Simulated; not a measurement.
System: CaO (wurtzite type before relaxing), space group P6_3/mmc, 4 atoms in the cell, relaxed with r2SCAN; a = 3.981 Å, c = 4.770 Å (hexagonal axes). Starting point: PBE, built-in PAW set, no spin polarisation, no spin-orbit coupling, 6×6×4 k mesh, 420 eV cutoff, fixed occupations. Many-body step: G0W0 with empty bands 246, screening cutoff 140 eV and frequency treatment contour deformation.

In PBE the smallest gap over these k points is 3.20 eV, with direct gaps of 3.21 eV at Γ, 4.33 eV at K and 5.09 eV at M.

Question: What does G0W0 give?

Answer: Over the k points that were corrected, the smallest gap goes from 3.20 eV in PBE (direct at Γ) to 4.55 eV in G0W0 (direct at Γ), a change of +1.35 eV (+42 %). Counted from the valence top, the lowest empty level moves by +1.35 eV at Γ, +2.03 eV at K and +2.01 eV at M; over the 11 points that were corrected the shifts run from +1.35 to +2.06 eV: a spread of 0.71 eV on a mean of 1.73 eV, so one scissor shift doesn't describe this level. Only two empty levels a point were corrected, so a higher one could drop under them. The top filled level also moves against the valence top, by −0.08 eV at A. The quasiparticle weight (renormalisation factor) lies between 0.74 and 0.84 for the top filled and first empty levels.

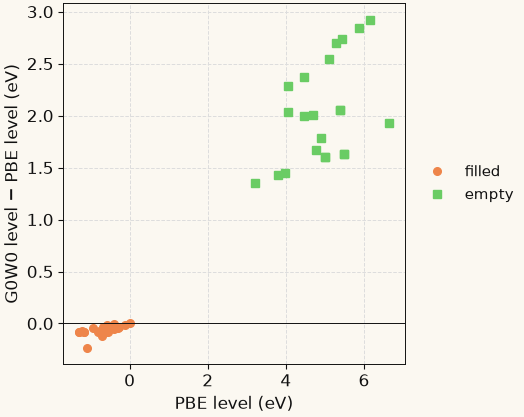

Change of each level from PBE to G0W0 against its PBE energy, both sets counted from their own valence top.

| k point | PBE direct gap (eV) | G0W0 direct gap (eV) |
| --- | --- | --- |
| Γ | 3.21 | 4.55 |
| K | 4.33 | 6.39 |
| M | 5.09 | 7.10 |

The usual form of CaO is rocksalt. Bands, cutoffs and mesh are finite, so these values aren't at the basis limit.

Time and hardware: the run behind this (4 atoms in its input) took 5.4 min on 2 threads of Arm Neoverse V1, with a peak memory of 0.68 GiB. The command was `dft run input.yaml --threads 2 --pin off --max-ram 3686MiB --backend cpu --events-out ev --progress --plain --runs-dir out`. The host was shared, and the program was a development build.
